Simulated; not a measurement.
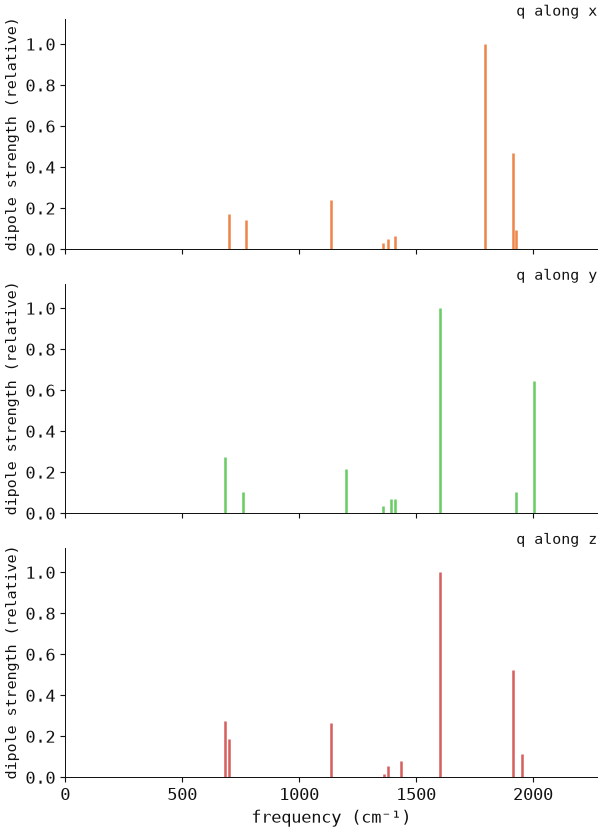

The figure shows the polar optical modes, transverse and longitudinal, for each direction of approach to the zone centre. Each panel is scaled to its strongest line.

Calculation: optical phonons of an insulator on the approach to the zone centre along x, y and z with the field of polar modes, imaginary frequencies are negative; plane waves with PAW datasets. Level: PBE, no spin polarisation.

Q: For which of these solids was it computed?
A. Al₃GaAs₄, P-43m (No. 215), 23.6 Å³/atom
B. BN, P6_3mc (No. 186), 6.0 Å³/atom
C. BeH₂, P1 (No. 1), 9.4 Å³/atom

A: C, BeH₂: strongest line at 1792.6, highest clear line at 2003.8 cm⁻¹. The others give: BN, strongest line at 1034.3, highest clear line at 1260.7 cm⁻¹; Al₃GaAs₄, strongest line at 339.7, highest clear line at 376.5 cm⁻¹.

For Al₃GaAs₄, limits of the calculation: response not fully shown to be converged on the k mesh.

Run times: 3 timed runs behind this (PBE phonon) took 3.5 to 7.8 min of wall time each, on 1 to 4 threads of various Arm Neoverse and Intel Xeon processors. The hosts were shared, and the program was a development build.
